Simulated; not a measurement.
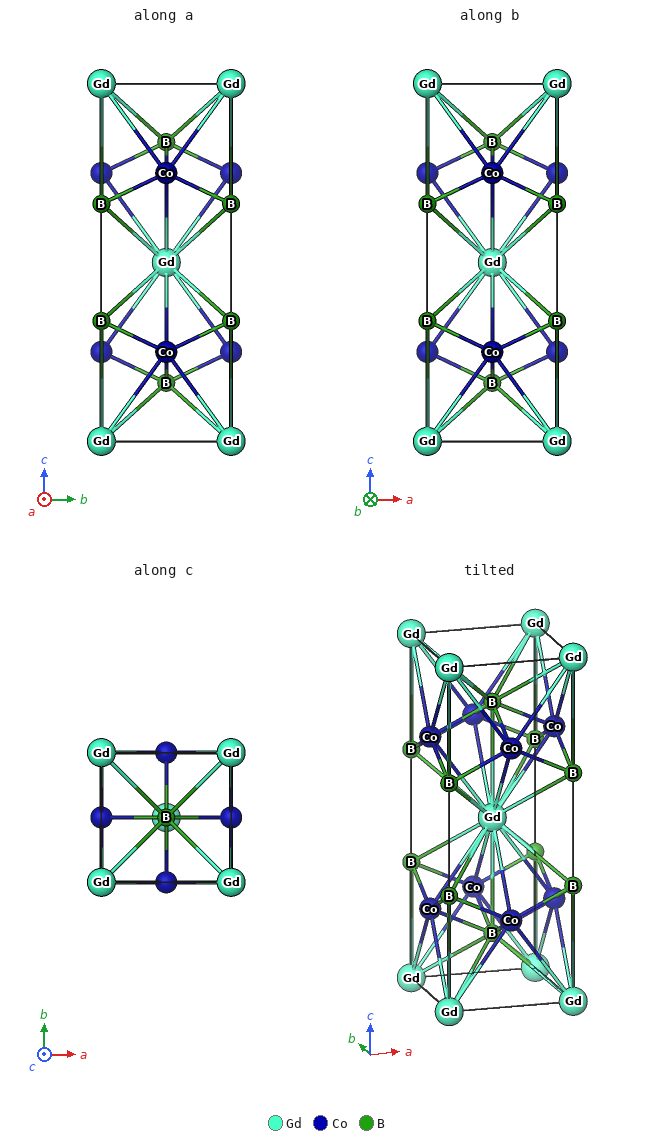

View along the a axis, along the b axis, along the c axis and slightly off an axis, drawn as a ball-and-stick model. Atoms at the boundary of the conventional unit cell (the box) are drawn once for each face, edge or corner they touch.

Lattice parameters: a = 3.5976 Å, b = 3.5976 Å, c = 9.9252 Å, α = 90.000°, β = 90.000°, γ = 90.000°.

Express the structure as a CIF with its space group and independent sites, with free fractional coordinates to two decimals.

```cif
data_structure
_symmetry_space_group_name_H-M 'I 4/m m m'
_symmetry_Int_Tables_number 139
_cell_length_a 3.5976
_cell_length_b 3.5976
_cell_length_c 9.9252
_cell_angle_alpha 90.000
_cell_angle_beta 90.000
_cell_angle_gamma 90.000
_cell_volume 128.46
loop_
_atom_site_label
_atom_site_type_symbol
_atom_site_symmetry_multiplicity
_atom_site_Wyckoff_symbol
_atom_site_fract_x
_atom_site_fract_y
_atom_site_fract_z
_atom_site_occupancy
Gd1 Gd 2 a 0.00 0.00 0.00 1
Co1 Co 4 d 0.00 0.50 0.25 1
B1 B 4 e 0.00 0.00 0.34 1
```

Its origin is a structure type known for this compound. It was relaxed at fixed volume with DFT r2SCAN, scalar-relativistic, plane waves, PAW.

At this level of theory the cell isn't at rest (stretched, at -9 GPa), so its distances can differ from those at equilibrium, the more so the softer the solid.

The r2SCAN fixed-volume relaxation behind this (5 atoms in its input) took 2.7 min of wall time on 4 threads of Arm Neoverse V2, with a peak memory of 1.1 GiB. The command was `dft run input.yaml --threads 4 --pin off --max-ram 8192MiB --backend cpu --events-out ev --progress --plain --runs-dir out`. The host was shared, so the time is rough. The program was a development build.
